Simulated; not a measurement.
System: BP.

How it was computed, with an electronic-structure code: relaxed lattice of one prototype by several density functionals, zero stress, symmetry kept, spin-unpolarised plane waves.

- prototype: zincblende
- atoms in cell: 2
- periodic directions: 3

Predict the volume per atom by functional. The cases: PBE; r2SCAN; PBEsol; LDA; HSE06.

The least value, 11.322 Å³, is that of LDA, and the largest, 11.762 Å³, that of PBE. In rising order: LDA (11.322), PBEsol (11.545), HSE06 (11.581), r2SCAN (11.671), PBE (11.762), in Å³. The lattice constant a, in Å, is 4.548 for PBE, 4.537 for r2SCAN, 4.520 for PBEsol, 4.491 for LDA and 4.525 for HSE06.

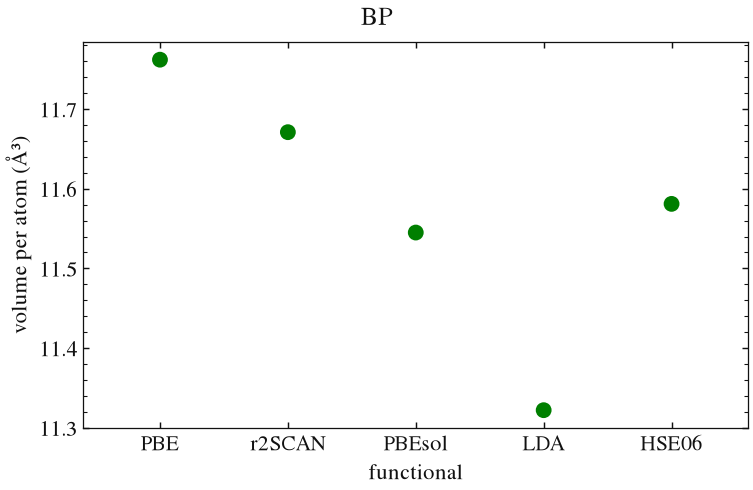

Cost: 5 timed runs behind this (inputs of 2 atoms) took 1.2 to 10 s of wall time each (median 1.9 s), on 4 threads of Arm Neoverse V1. The hosts were shared, and the program was a development build.
